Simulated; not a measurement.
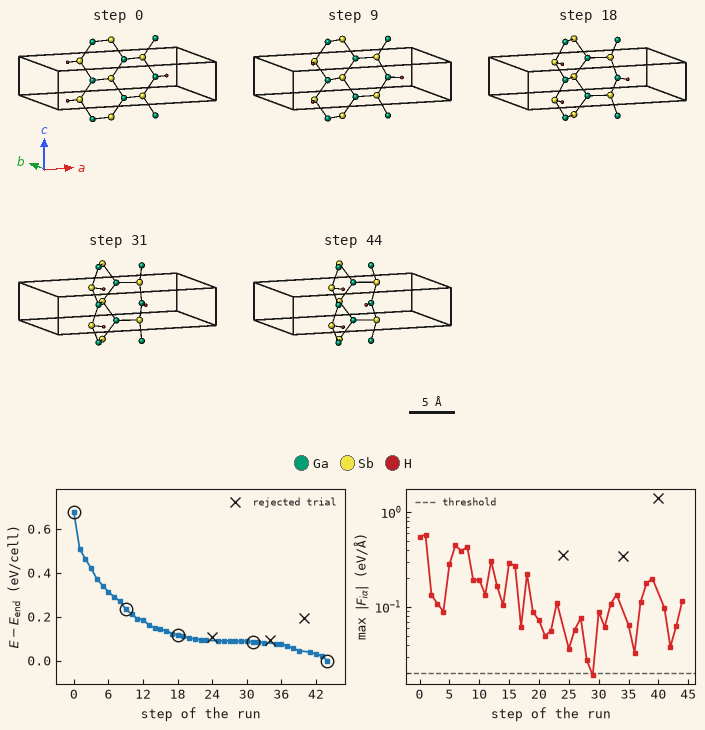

Frames of a relaxation of a wire of composition Ga3Sb3H2, marked on the history of the run. Style: ball-and-stick. Shown: the cell of the calculation, with the vacuum cut short, slightly off an axis.

Case: zigzag ribbon, 3 formula units a period, edges capped with H, edge spins opposed.

Level of theory: DFT PBE, scalar-relativistic, plane waves, PAW. Settings: plane-wave cutoff 420 eV; k-point mesh 1 × 1 × 12; occupations gaussian; smearing width 0.05 eV; collinear spin; cell relaxed at fixed a, b, alpha, beta, gamma; force threshold 0.02 eV/Å; at most 45 steps.

> What happens along the run?

The relaxation stopped without meeting its thresholds, so the last structure isn't shown to be converged. It used up its limit of 45 steps. An H atom moves most relative to the centre of the atoms: 4.99 Å. Largest moves by element: H 4.99 Å, Ga 2.24 Å, Sb 2.06 Å. Along the periodic axis the drawn cell goes c 4.376 → 4.277 Å (−2.2 %). Among the contacts that change: Ga–Sb 2.621 → 2.670 Å, Ga–H 1.570 → 1.583 Å, H–Sb 1.710 → 1.721 Å, Ga–Sb 2.621 → 2.631 Å. Among the angles between lasting bonds that change: Ga–Sb–Ga 113.2° → 74.7°, Ga–Sb–Ga 113.2° → 94.8°, Ga–Sb–H 113.2° → 97.0°. The energy falls by 0.675 eV per cell of the calculation in 41 accepted moves (44 points after the start). Largest force component: 0.55 eV/Å at the start, 0.12 eV/Å at the end. The line search rejected the trial steps at points 24, 34, 40 of the run, counted from 0. The program noted that the starting moments weren't kept. The run took 9.1 min on 4 threads of AMD EPYC 9R45 96-Core Processor (Zen 5) (shared host), peak memory 1.8 GiB. From step 0 to 9: H atoms move most (1.40 Å), energy −0.441 eV per cell of the calculation. From step 9 to 18: H atoms move most (1.62 Å), energy −0.116 eV per cell of the calculation. From step 18 to 31: an H atom moves most (1.47 Å), energy −31.0 meV per cell of the calculation. From step 31 to 44: an H atom moves most (1.65 Å), energy −86.8 meV per cell of the calculation.
